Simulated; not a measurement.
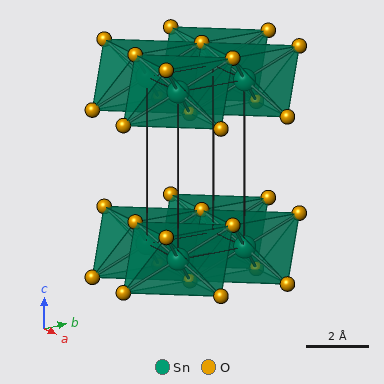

The crystal in a polyhedral representation, seen slightly off an axis. The conventional unit cell is drawn as a box. Some neighbours outside the box are added.

SnO$_{2}$, cadmium iodide (CdI₂, 1T) type, space group P-3m1 (No. 164), a = 3.228 Å, b = 3.228 Å, c = 5.490 Å, α = 90.00°, β = 90.00°, γ = 120.00°. The initial geometry was a random cell made by a generator, so it need not be a real form of the compound. Earlier steps of the study, as a rule a relaxation of our own, may have changed the cell and positions, so they can lie some per cent off the listed ones. A calculation with the program used it as input.

This one geometry was computed with an electronic-structure code (DFT, plane waves, PAW) at four levels of theory: LDA, r2SCAN, PBE and HSE06.

> Which level gives the highest pressure at this volume, and what does that say about its equilibrium volume?

Highest: PBE (0.0 GPa), which points to the largest equilibrium volume. Lowest, with the smallest volume: LDA (-7.2 GPa) and HSE06 (-7.0 GPa). Levels within 0.5 GPa of each other can't be told apart.

> How does the band gap change with the level of theory?

LDA: a gap of 2.14 eV, indirect; PBE: a gap of 2.29 eV, indirect; r2SCAN: a gap of 2.80 eV, indirect; HSE06: a gap of 3.84 eV, indirect.

> Collect the results in a table.

| level | cutoff (eV) | k-mesh of the run's cell | gap (eV) | pressure (GPa) |
| --- | --- | --- | --- | --- |
| LDA | 420 | 12×12×6 | 2.14 | -7.2 |
| r2SCAN | 500 | 12×12×6 | 2.80 | -5.6 |
| PBE | 420 | 12×12×6 | 2.29 | 0.0 |
| HSE06 | 420 | 6×6×4 | 3.84 | -7.0 |

Gaps are taken on the k-mesh, the band path or extra points of each run.

Wall time of the runs with 3 atoms in the input: LDA single point, 33 s; PBE single point, 34 s; r2SCAN single point, 50 s; HSE06 single point, 4.7 min. They ran on one thread of Arm Neoverse V2. Launch command: `dft run input.yaml --threads 1 --pin off --max-ram 2560MiB --backend cpu --events-out ev --progress --plain --runs-dir out`. The times give a sense of scale, and aren't a controlled comparison. The hosts were shared, so the times are rough. The program was a development build.
